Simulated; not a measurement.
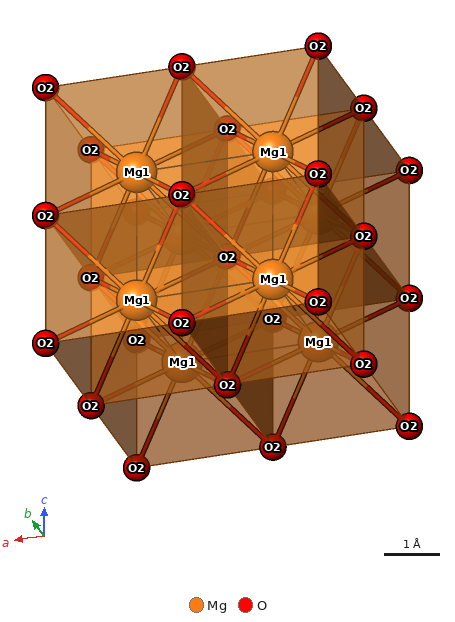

**Figure 1.** The input geometry of run 1 (polyhedral view of the cell of the calculation, seen at an oblique angle; polyhedra are completed across the faces of the cell; atoms are numbered from 1 in the order of the input).

## What a change does: single-point calculation on MgO

System: MgO (Pm-3m, 2 atoms in the cell).
Method of run 1: DFT, r2SCAN, plane waves, PAW, no spin polarisation.

The structure was built on a prototype by a generator. The geometry comes from this level: r2SCAN. Text and figures count atoms from 1; the logs count them from 0 in places.

The input, run 1:
```yaml
crystal:
  lattice:
    - [2.6233491281, 0.0, 0.0]
    - [0.0, 2.6233491281, 0.0]
    - [0.0, 0.0, 2.6233491281]
  atoms:
    - { symbol: Mg, position: [0.0, 0.0, 0.0] }
    - { symbol: O, position: [0.5, 0.5, 0.5] }
kpoints:
  mp_grid: { grid: [8, 8, 8] }
hamiltonian:
  xc: r2scan
scf:
  occupations: { method: fixed }
  n_extra_bands: 4
output:
  forces: true
  stress: true
  eigenvalues: true
```

Command:
```bash
dft run input.yaml --threads 2 --pin off --max-ram 3686MiB --backend cpu --events-out ev --progress --plain --runs-dir out
```

Hardware: 2 threads of Arm Neoverse V2, 24 GiB of memory available, shared host.

Output, shortened to warnings, some set-up lines, iterations and results (run 1):
```
Basis set: ecut = 500 eV, 461 PW (Γ), exchange–correlation on 80×80×80 points (64 copies of the dense FFT grid, shifted against one another)
Symmetry: 48 space group operations
k-points: 35 of 512
Initial density: superposition of atomic densities (neutral atoms: chi_scale 0, normalization atom), corrected by the library's trained network
[...]
SCF iter   1: F=—  HF=-2496.609125 eV  |F-HF|=—  |Δ(HF+E_count)|=         —  Δρ=9.90e-3  dr2=1.25e-2  dr2_τ=6.34e-2  ethr=1.77e-3  ⟨swp⟩=4.4  Hψ=2241  notcnv=0  defer=45
SCF iter   2: F=—  HF=-2496.713870 eV  |F-HF|=—  |Δ(HF+E_count)|=   1.05e-1  Δρ=4.96e-3  dr2=2.13e-3  dr2_τ=2.43e-4  ethr=7.80e-5  ⟨swp⟩=2.8  Hψ=1084  notcnv=0  defer=59
SCF iter   3: F=—  HF=-2496.713871 eV  |F-HF|=—  |Δ(HF+E_count)|=   1.90e-6  Δρ=9.99e-4  dr2=7.32e-5  dr2_τ=1.31e-5  ethr=1.33e-5  ⟨swp⟩=2.0  Hψ=499  notcnv=0  defer=61
SCF iter   4: F=—  HF=-2496.713871 eV  |F-HF|=—  |Δ(HF+E_count)|=   4.65e-7  Δρ=7.49e-5  dr2=6.83e-7  dr2_τ=1.17e-7  ethr=4.58e-7  ⟨swp⟩=2.6  Hψ=763  notcnv=0  defer=56
SCF iter   5: F=—  HF=-2496.713871 eV  |F-HF|=—  |Δ(HF+E_count)|=   1.03e-8  Δρ=3.49e-5  dr2=1.18e-7  dr2_τ=2.02e-8  ethr=4.27e-9  ⟨swp⟩=2.1  Hψ=559  notcnv=0  defer=55
SCF iter   6: F=-2496.713871 eV  HF=-2496.713871 eV  |F-HF|=9.40e-10  |Δ(HF+E_count)|=   7.24e-8  Δρ=9.95e-6  dr2=9.89e-9  dr2_τ=2.62e-9  ethr=6.25e-10  ⟨swp⟩=6.1  Hψ=1965  …
SCF 1 converged in 6 iterations: F = -2496.713871 eV  dr2 = 9.89e-9
SCF converged after 6 iterations
Free energy (F): -2496.713871 eV
Harris-Foulkes:  -2496.713871 eV  (|F-HF|=9.40e-10)
Internal energy: -2496.713871 eV  (E = F + TS)
E sigma→0 (E₀):  -2496.713871 eV
Fermi energy:    9.930395 eV
--- Per-component energies (eV) ---
  E_band       = -306.001347
  E_kinetic    = 256.165912
  E_local      = -1540.685694  (includes V_loc(G=0)·N_el)
  E_nonlocal   = 142.595919
  E_hartree    = 527.660279
  E_xc         = -103.053365
  E_vxc        = -148.828194  (∫ρ·V_xc dr)
  E_paw        = -456.195574  (= ΣΔE_a)
  E_vpaw       = -80.231516  (= ΣTr[D̂ρ^β])
  E_aug_tail   = 0.000897  (compensation charges beyond the density's cutoff)
  E_vtau       = 9.662608  (kinetic-family band-sum trace: ∫τ·v_τ [+ j·A + Jᵃ·Aᵃ] dr)
  E_ewald      = -1323.144096
  E_core_change = -0.058149  (= ΣΔE_core)
  E_smearing   = -0.000000  (= −TS)
  E_closure    = -0.000000  (closes the sum)
  Σ components = -2496.713871   (vs F -2496.713871, Δ=0.00e0)
--- Forces (eV/Å), atoms counted from 1 ---
  atom   1  Mg    -0.00000000     0.00000000    -0.00000000
  atom   2  O      0.00000000    -0.00000000    -0.00000000
  max |Σ_I F_I| component: 1.66e-29 eV/Å
--- Stress (GPa, compression-positive) ---
        0.009162      -0.000000      -0.000000
       -0.000000       0.009162       0.000000
        0.000000       0.000000       0.009162
  P = ⅓ Tr σ = 0.0092 GPa (0.092 kbar)
```

For run 2 the input was changed thus:
```diff
-    - [2.6233491281, 0.0, 0.0]
-    - [0.0, 2.6233491281, 0.0]
-    - [0.0, 0.0, 2.6233491281]
+    - [2.5968488402, 0.0, 0.0]
+    - [0.0, 2.5968488402, 0.0]
+    - [0.0, 0.0, 2.5968488402]
```

What does this change do to the results?

With the same functional and potentials, run 2 lies 4.2 meV per atom higher. The gap on the mesh goes from 3.49 to 3.79 eV. The pressure goes from 0.01 to 5.13 GPa. The volume per atom goes from 9.03 to 8.76 Å³. The cell is scaled evenly with the atoms at fixed fractional positions, so −ΔP/Δ ln V estimates the bulk modulus midway between the two volumes: about 170 GPa. The number of SCF iterations is the same.

Output, shortened to warnings, some set-up lines, iterations and results (run 2):
```
Basis set: ecut = 500 eV, 461 PW (Γ), exchange–correlation on 80×80×80 points (64 copies of the dense FFT grid, shifted against one another)
Symmetry: 48 space group operations
k-points: 35 of 512
Initial density: superposition of atomic densities (neutral atoms: chi_scale 0, normalization atom), corrected by the library's trained network
[...]
SCF iter   1: F=—  HF=-2496.595990 eV  |F-HF|=—  |Δ(HF+E_count)|=         —  Δρ=9.85e-3  dr2=1.16e-2  dr2_τ=6.86e-2  ethr=1.77e-3  ⟨swp⟩=4.4  Hψ=2241  notcnv=0  defer=45
SCF iter   2: F=—  HF=-2496.705420 eV  |F-HF|=—  |Δ(HF+E_count)|=   1.09e-1  Δρ=4.91e-3  dr2=2.10e-3  dr2_τ=2.13e-4  ethr=7.28e-5  ⟨swp⟩=2.8  Hψ=1083  notcnv=0  defer=59
SCF iter   3: F=—  HF=-2496.705415 eV  |F-HF|=—  |Δ(HF+E_count)|=   5.43e-6  Δρ=1.04e-3  dr2=6.41e-5  dr2_τ=1.15e-5  ethr=1.31e-5  ⟨swp⟩=2.6  Hψ=657  notcnv=0  defer=61
SCF iter   4: F=—  HF=-2496.705421 eV  |F-HF|=—  |Δ(HF+E_count)|=   6.12e-6  Δρ=2.89e-4  dr2=1.30e-5  dr2_τ=1.40e-6  ethr=4.01e-7  ⟨swp⟩=2.4  Hψ=755  notcnv=0  defer=58
SCF iter   5: F=—  HF=-2496.705417 eV  |F-HF|=—  |Δ(HF+E_count)|=   3.78e-6  Δρ=4.50e-5  dr2=1.88e-7  dr2_τ=3.04e-8  ethr=8.09e-8  ⟨swp⟩=2.1  Hψ=529  notcnv=0  defer=57
SCF iter   6: F=-2496.705417 eV  HF=-2496.705418 eV  |F-HF|=4.69e-8  |Δ(HF+E_count)|=   1.45e-7  Δρ=2.16e-5  dr2=6.51e-8  dr2_τ=7.10e-9  ethr=6.25e-10  ⟨swp⟩=6.1  Hψ=1967  …
SCF 1 converged in 6 iterations: F = -2496.705417 eV  dr2 = 6.51e-8
SCF converged after 6 iterations
Free energy (F): -2496.705417 eV
Harris-Foulkes:  -2496.705418 eV  (|F-HF|=4.69e-8)
Internal energy: -2496.705417 eV  (E = F + TS)
E sigma→0 (E₀):  -2496.705417 eV
Fermi energy:    10.370078 eV
--- Per-component energies (eV) ---
  E_band       = -299.422909
  E_kinetic    = 257.143771
  E_local      = -1520.967862  (includes V_loc(G=0)·N_el)
  E_nonlocal   = 142.647777
  E_hartree    = 520.722366
  E_xc         = -103.369638
  E_vxc        = -149.236256  (∫ρ·V_xc dr)
  E_paw        = -456.178190  (= ΣΔE_a)
  E_vpaw       = -80.099496  (= ΣTr[D̂ρ^β])
  E_aug_tail   = 0.001007  (compensation charges beyond the density's cutoff)
  E_vtau       = 9.647345  (kinetic-family band-sum trace: ∫τ·v_τ [+ j·A + Jᵃ·Aᵃ] dr)
  E_ewald      = -1336.646499
  E_core_change = -0.058149  (= ΣΔE_core)
  E_smearing   = -0.000000  (= −TS)
  E_closure    = 0.000000  (closes the sum)
  Σ components = -2496.705417   (vs F -2496.705417, Δ=0.00e0)
--- Forces (eV/Å), atoms counted from 1 ---
  atom   1  Mg    -0.00000000     0.00000000     0.00000000
  atom   2  O      0.00000000    -0.00000000     0.00000000
  max |Σ_I F_I| component: 1.07e-29 eV/Å
--- Stress (GPa, compression-positive) ---
        5.133256       0.000000      -0.000000
       -0.000000       5.133256       0.000000
        0.000000       0.000000       5.133256
  P = ⅓ Tr σ = 5.1333 GPa (51.333 kbar)
```

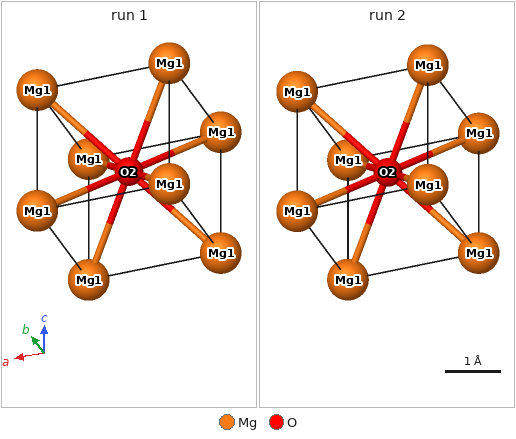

**Figure 2.** The two input geometries at one scale (ball-and-stick view of the cell of the calculation, seen at an oblique angle). The atoms keep their places relative to the cell (all moves are under 0.005 Å). Cell: a = b = c 2.623 → 2.597 Å (−1.0 %). Volume −3.0 %. Among the contacts that change: Mg1–O2 2.272 → 2.249 Å.

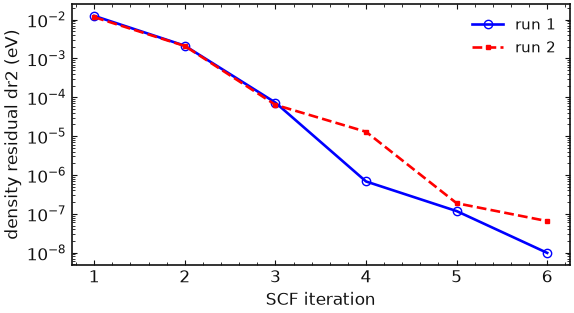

**Figure 3.** Convergence of the two runs: density residual dr2 against the SCF iteration. Run 1 takes 6 iterations in all, and run 2 takes 6.

The two runs side by side:

```tsv
quantity	run 1	run 2
outcome	converged	converged
free energy per atom (eV)	−1248.3569	−1248.3527
gap on the mesh (eV)	3.49	3.79
pressure (GPa)	0.01	5.13
volume per atom (Å³)	9.03	8.76
largest force (eV/Å)	0.000	0.000
SCF iterations	6	6
irreducible k-points	35	35
plane waves at Γ	461	461
wall time (shared host)	0.73 s	0.72 s
```

For run 2: The cell is under a pressure of 5.1 GPa at this level, so it is not at its volume of zero pressure.
